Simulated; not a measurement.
## What a change does: single-point calculation on GaN

System: GaN (F-43m, 2 atoms in the cell).
Method of run 1: DFT, PBEsol, all-electron LAPW, scalar-relativistic, no spin polarisation.

Its volume is 0.64 times that of the source entry. Text and figures count atoms from 1; the logs count them from 0 in places.

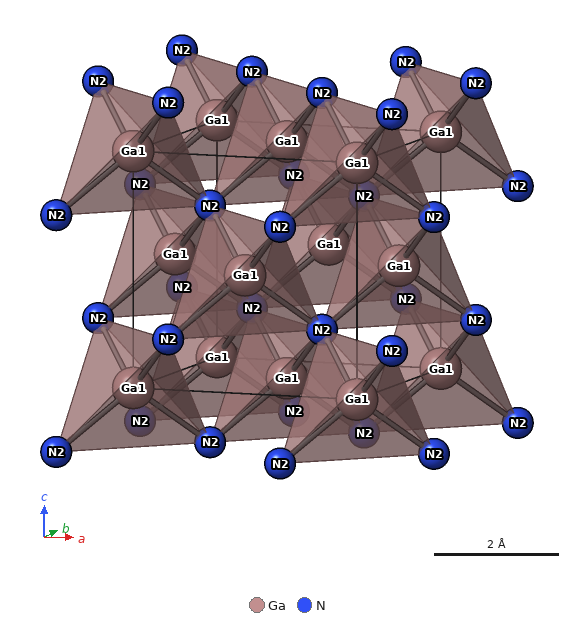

The structure (polyhedral view of the cell 4 times as large as that of the calculation, set on its symmetry axes, seen slightly off an axis; polyhedra are completed across the faces of the cell; atoms are numbered from 1 in the order of the input). An atom can appear more than once, as a periodic image.

## The input, run 1
```yaml
crystal:
  lattice:
    - [0.0, 1.9380077263, 1.9380077263]
    - [1.9380077263, 0.0, 1.9380077263]
    - [1.9380077263, 1.9380077263, 0.0]
  atoms:
    - { symbol: Ga, position: [0.0, 0.0, 0.0] }
    - { symbol: "N", position: [0.25, 0.25, 0.25] }
kpoints:
  mp_grid: { grid: [15, 15, 15] }
scf:
  occupations: { method: fermi_dirac, width: 0.08 }
hamiltonian:
  xc: pbesol
  pseudopotentials: { kind: all_electron, lapw: { basis_error: 0.001 } }
output:
  forces: true
  stress: true
  eigenvalues: true
  populations: true
```

Launched with:
```bash
dft run input.yaml --threads 1 --pin off --max-ram 2048MiB --backend cpu --events-out ev --progress --plain --runs-dir out
```

Hardware: 1 thread of Arm Neoverse V1, 24 GiB of memory available, shared host.

## Output, shortened to warnings, some set-up lines, iterations and results (run 1)
```
Basis set: ecut = 578.9628253979864 eV, 459 PW (Γ), exchange–correlation at level 2
Symmetry: 24 space group operations
k-points: 120 of 3375 (time reversal used)
Initial density: superposition of atomic densities (chi_scale 0.1, normalization cell, long waves kept (reshape's long-wave potential 0.00 eV rms))
[...]
SCF iter   1: F=—  HF=-54345.170440 eV  |F-HF|=—  |Δ(HF+E_count)|=         —  Δρ=2.27e-1  dr2=7.05e0  ethr=2.52e-2  ⟨swp⟩=2.0  Hψ=14175  notcnv=0
SCF iter   2: F=—  HF=-54342.267194 eV  |F-HF|=—  |Δ(HF+E_count)|=    2.90e0  Δρ=5.10e-2  dr2=1.92e-1  ethr=6.84e-4  ⟨swp⟩=2.0  Hψ=11235  notcnv=0
SCF iter   3: F=—  HF=-54342.057609 eV  |F-HF|=—  |Δ(HF+E_count)|=         —  Δρ=1.72e-2  dr2=2.24e-2  ethr=6.84e-4  ⟨swp⟩=3.0  Hψ=6643  notcnv=0
SCF iter   4: F=—  HF=-54342.049158 eV  |F-HF|=—  |Δ(HF+E_count)|=   8.45e-3  Δρ=7.45e-3  dr2=4.08e-3  ethr=8.02e-5  ⟨swp⟩=2.0  Hψ=5520  notcnv=0
SCF iter   5: F=—  HF=-54342.047600 eV  |F-HF|=—  |Δ(HF+E_count)|=   1.56e-3  Δρ=4.25e-4  dr2=1.16e-5  ethr=1.46e-5  ⟨swp⟩=2.0  Hψ=5520  notcnv=0
SCF iter   6: F=—  HF=-54342.047604 eV  |F-HF|=—  |Δ(HF+E_count)|=   4.81e-6  Δρ=1.51e-4  dr2=9.97e-7  ethr=4.15e-8  ⟨swp⟩=3.0  Hψ=5992  notcnv=0
SCF iter   7: F=-54342.047604 eV  HF=-54342.047604 eV  |F-HF|=6.82e-9  |Δ(HF+E_count)|=   4.65e-7  Δρ=1.45e-5  dr2=1.37e-8  ethr=3.56e-9  ⟨swp⟩=3.0  Hψ=5820  notcnv=0
SCF 1 converged in 7 iterations: F = -54342.047604 eV  dr2 = 1.37e-8
SCF converged after 7 iterations
Free energy (F): -54342.047604 eV
Harris-Foulkes:  -54342.047604 eV  (|F-HF|=6.82e-9)
Internal energy: -54342.047604 eV  (E = F + TS)
E sigma→0 (E₀):  -54342.047604 eV
Fermi energy:    22.813885 eV
--- Per-component energies (eV) ---
  E_band       = -1208.350145
  E_kinetic    = 55429.949967
  E_xc         = -2213.490906
  E_electrostatic = -107558.506665  (all electrons and nuclei)
  E_smearing   = -0.000000  (= −TS)
  E_closure    = 0.000000  (closes the sum)
  E_atoms      = -54332.698276  (free atoms, spherical and without spin; not in F)
  Σ components = -54342.047604   (vs F -54342.047604, Δ=0.00e0)
  Basis errors (estimates in eV, not in F): energy 4.7e-4 per atom: plane waves 4.3e-4 (2.6e-4 summed), levels above the bands 1.3e-73, relativity 1.5e-8, radial functions 4.7e-5, core shells 2.2e-8; eigenvalues (radial functions only) 3.3e-6; not estimated: angular momenta, meshes, grids; target …
--- Forces (eV/Å), atoms counted from 1 ---
  atom   1  Ga    -0.00000000     0.00000000     0.00000000
  atom   2  N      0.00000000    -0.00000000     0.00000000
  max |Σ_I F_I| component: 1.48e-16 eV/Å
--- Stress (GPa, compression-positive) ---
      217.641532      -0.000000       0.000000
       -0.000000     217.641532       0.000000
        0.000000       0.000000     217.641532
  P = ⅓ Tr σ = 217.6415 GPa (2176.415 kbar)
--- Löwdin populations: 2 sites ---
  site symbol       q [e]
     0     Ga     30.0821
     1      N      7.8853
  spilling = 0.000857 (of n_electrons = 38.000000)
```

For run 2 the input was changed thus:
```diff
+  algorithm: density_mixing
+basis:
+  xc_grid: 2
```

How does run 2 compare with run 1?

The energy doesn't change within 0.01 meV per atom. The number of SCF iterations is the same.

## Output, shortened to warnings, some set-up lines, iterations and results (run 2)
```
Basis set: ecut = 578.9628253979864 eV, 459 PW (Γ), exchange–correlation at level 2
Symmetry: 24 space group operations
k-points: 120 of 3375 (time reversal used)
Initial density: superposition of atomic densities (chi_scale 0.1, normalization cell, long waves kept (reshape's long-wave potential 0.00 eV rms))
[...]
SCF iter   1: F=—  HF=-54345.170440 eV  |F-HF|=—  |Δ(HF+E_count)|=         —  Δρ=2.27e-1  dr2=7.05e0  ethr=2.52e-2  ⟨swp⟩=2.0  Hψ=14175  notcnv=0
SCF iter   2: F=—  HF=-54342.267194 eV  |F-HF|=—  |Δ(HF+E_count)|=    2.90e0  Δρ=5.10e-2  dr2=1.92e-1  ethr=6.84e-4  ⟨swp⟩=2.0  Hψ=11235  notcnv=0
SCF iter   3: F=—  HF=-54342.057609 eV  |F-HF|=—  |Δ(HF+E_count)|=         —  Δρ=1.72e-2  dr2=2.24e-2  ethr=6.84e-4  ⟨swp⟩=3.0  Hψ=6643  notcnv=0
SCF iter   4: F=—  HF=-54342.049158 eV  |F-HF|=—  |Δ(HF+E_count)|=   8.45e-3  Δρ=7.45e-3  dr2=4.08e-3  ethr=8.02e-5  ⟨swp⟩=2.0  Hψ=5520  notcnv=0
SCF iter   5: F=—  HF=-54342.047600 eV  |F-HF|=—  |Δ(HF+E_count)|=   1.56e-3  Δρ=4.25e-4  dr2=1.16e-5  ethr=1.46e-5  ⟨swp⟩=2.0  Hψ=5520  notcnv=0
SCF iter   6: F=—  HF=-54342.047604 eV  |F-HF|=—  |Δ(HF+E_count)|=   4.81e-6  Δρ=1.51e-4  dr2=9.97e-7  ethr=4.15e-8  ⟨swp⟩=3.0  Hψ=5992  notcnv=0
SCF iter   7: F=-54342.047604 eV  HF=-54342.047604 eV  |F-HF|=6.82e-9  |Δ(HF+E_count)|=   4.65e-7  Δρ=1.45e-5  dr2=1.37e-8  ethr=3.56e-9  ⟨swp⟩=3.0  Hψ=5820  notcnv=0
SCF 1 converged in 7 iterations: F = -54342.047604 eV  dr2 = 1.37e-8
SCF converged after 7 iterations
Free energy (F): -54342.047604 eV
Harris-Foulkes:  -54342.047604 eV  (|F-HF|=6.82e-9)
Internal energy: -54342.047604 eV  (E = F + TS)
E sigma→0 (E₀):  -54342.047604 eV
Fermi energy:    22.813885 eV
--- Per-component energies (eV) ---
  E_band       = -1208.350145
  E_kinetic    = 55429.949967
  E_xc         = -2213.490906
  E_electrostatic = -107558.506665  (all electrons and nuclei)
  E_smearing   = -0.000000  (= −TS)
  E_closure    = 0.000000  (closes the sum)
  E_atoms      = -54332.698276  (free atoms, spherical and without spin; not in F)
  Σ components = -54342.047604   (vs F -54342.047604, Δ=0.00e0)
  Basis errors (estimates in eV, not in F): energy 4.7e-4 per atom: plane waves 4.3e-4 (2.6e-4 summed), levels above the bands 1.3e-73, relativity 1.5e-8, radial functions 4.7e-5, core shells 2.2e-8; eigenvalues (radial functions only) 3.3e-6; not estimated: angular momenta, meshes, grids; target …
--- Forces (eV/Å), atoms counted from 1 ---
  atom   1  Ga    -0.00000000     0.00000000     0.00000000
  atom   2  N      0.00000000    -0.00000000     0.00000000
  max |Σ_I F_I| component: 1.48e-16 eV/Å
--- Stress (GPa, compression-positive) ---
      217.641532      -0.000000       0.000000
       -0.000000     217.641532       0.000000
        0.000000       0.000000     217.641532
  P = ⅓ Tr σ = 217.6415 GPa (2176.415 kbar)
--- Löwdin populations: 2 sites ---
  site symbol       q [e]
     0     Ga     30.0821
     1      N      7.8853
  spilling = 0.000857 (of n_electrons = 38.000000)
```

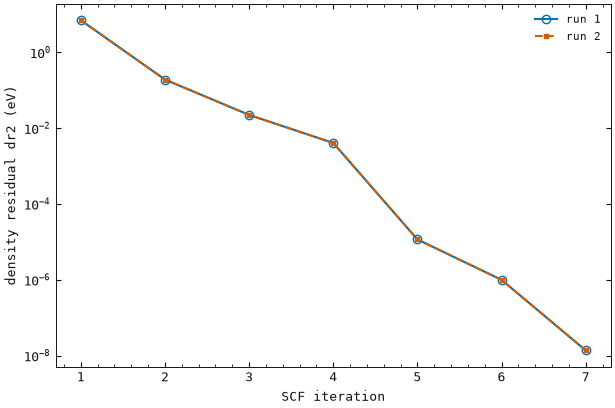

Convergence of the two runs: density residual dr2 against the SCF iteration. Run 1 takes 7 iterations in all, and run 2 takes 7.

## The two runs side by side

| quantity | run 1 | run 2 |
| --- | --- | --- |
| outcome | converged | converged |
| free energy per atom (eV) | −27171.0238 | −27171.0238 |
| gap on the mesh (eV) | 3.30 | 3.30 |
| pressure (GPa) | 217.64 | 217.64 |
| largest force (eV/Å) | 0.000 | 0.000 |
| SCF iterations | 7 | 7 |
| irreducible k-points | 120 | 120 |
| plane waves at Γ | 459 | 459 |
| wall time (shared host) | 40 s | 40 s |

For both runs: The cell is under a pressure of 218 GPa at this level, so it is not at its volume of zero pressure.
